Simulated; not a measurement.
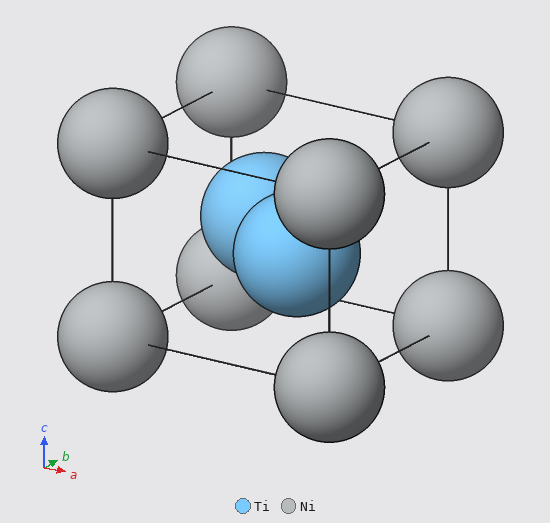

Drawn in the spheres-only manner and seen slightly off an axis. The edges of the conventional unit cell are marked.

Cell parameters: a = 4.399 Å, b = 4.399 Å, c = 2.547 Å, α = 90.00°, β = 90.00°, γ = 120.00°.

> Read off the composition.

Ti2Ni. The cell holds 2 Ti, 1 Ni, counting shared atoms by their share.

> Determine the space group.

P6/mmm (No. 191), with Ti on 2d and Ni on 1a.

> Identify the structure type.

AlB₂ type.

The initial geometry was a textbook structure type filled with these elements (whether it is the usual form wasn't checked). The geometry is the end of a relaxation with the program, DFT PBE, scalar-relativistic, plane waves, PAW.

Timing: the PBE cell relaxation behind this (3 atoms in its input) took 67 s on one thread of Arm Neoverse V1, with a peak memory of 0.47 GiB. The host was shared, and the program was a development build.
